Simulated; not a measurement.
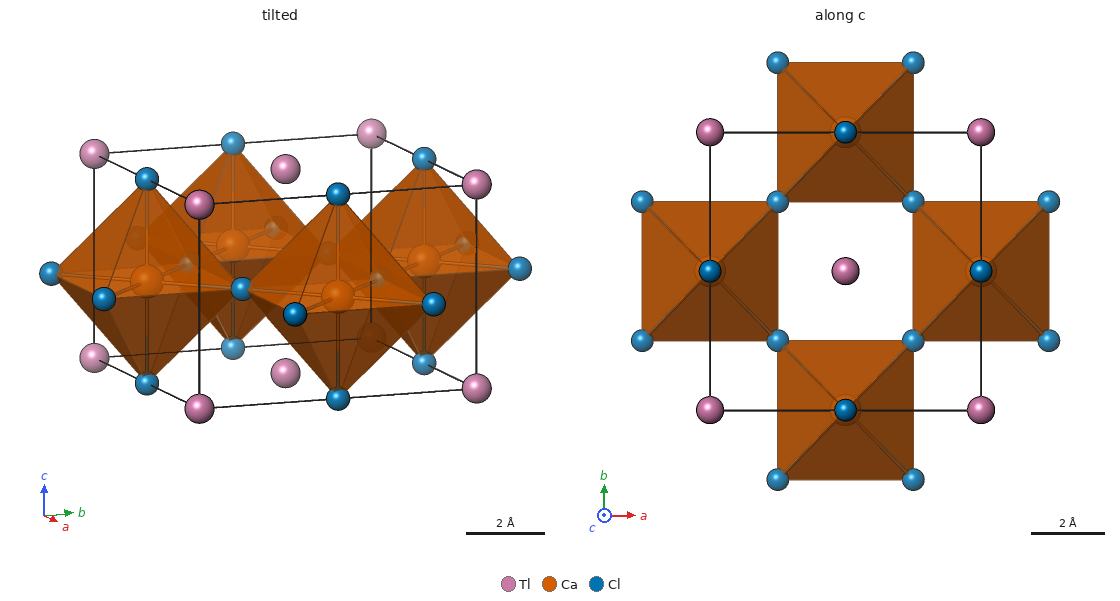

A polyhedral rendering, viewed slightly off an axis and along the c axis. Lines trace the edges of the conventional unit cell. A few atoms beyond the faces are included.

CaTlCl3, space group Cmmm (No. 65), a = 7.451 Å, b = 7.639 Å, c = 5.335 Å, α = 90.00°, β = 90.00°, γ = 90.00°. It derives from a structure type filled with these elements by a generator (whether the compound takes this form wasn't checked). The cell was then strained or its atoms displaced on purpose. It went into a calculation with the program.

This one geometry was computed with an electronic-structure code (DFT, plane waves, PAW) at three levels of theory: r2SCAN, PBE and HSE06. It was relaxed with r2SCAN and then strained.

Question: How does the band gap change with the level of theory?

Answer: PBE: a gap of 3.98 eV, indirect; r2SCAN: a gap of 4.46 eV, indirect; HSE06: a gap of 5.19 eV, indirect.

Question: Collect the results in a table.

Answer:
| level | cutoff (eV) | k-mesh of the run's cell | gap (eV) | pressure (GPa) |
| --- | --- | --- | --- | --- |
| r2SCAN | 500 | 6×6×6 | 4.46 | 0.0 |
| PBE | 420 | 6×6×6 | 3.98 | 0.9 |
| HSE06 | 420 | 4×4×4 | 5.19 | 0.7 |

Gaps are taken on the k-mesh, the band path or extra points of each run.

Wall times with 5 atoms in the input: PBE single point, 4.8 s; r2SCAN single point, 10 s; HSE06 single point, 1.9 min. They ran on 4 threads of Intel Xeon Platinum 8488C (Sapphire Rapids). Each time covers all that its run computed. The hosts were shared with other jobs. The program was a development build.
